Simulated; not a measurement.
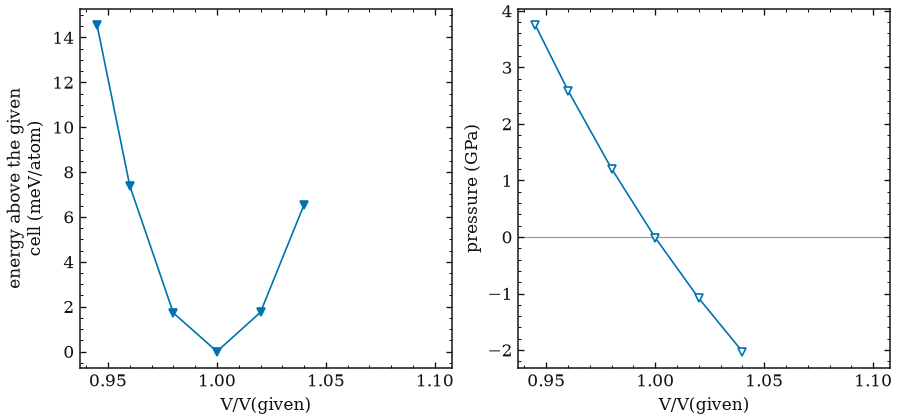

The picture above shows the energy above the given cell and pressure against V/V(given) for HgSe, space group Fm-3m (No. 225) (cell built by us, not taken from a database).

Cell as given: a = 4.094 Å, b = 4.094 Å, c = 4.094 Å, α = 60.00°, β = 60.00°, γ = 60.00°; 2 atoms.

Calculation: plane-wave density functional theory, PAW datasets, Gaussian smearing 0.05 eV: equation of state, the given cell scaled in volume with shape and atoms relaxed at each volume (as far as symmetry leaves them free); third-order Birch-Murnaghan fit. Level: PBE, no spin polarisation.

- PAW set: soft_2
- wave cutoff: 420 eV
- k mesh: 10×10×10

V(given) is 24.26 Å³/atom.

The points at V/V(given) 1.070 and 1.100 are left out of the plot. What values does the calculation give there?

| V/V(given) | energy above the given cell (meV/atom) | pressure (GPa) |
| --- | --- | --- |
| 1.070 | 18.67 | −3.230 |
| 1.100 | 35.74 | −4.219 |

Timing: 8 of the runs behind this (PBE single point; inputs of 2 atoms) took 1.3 to 9.9 s of wall time each (median 1.4 s), on 2 threads of Arm Neoverse V1. The hosts were shared, and the program was a development build.
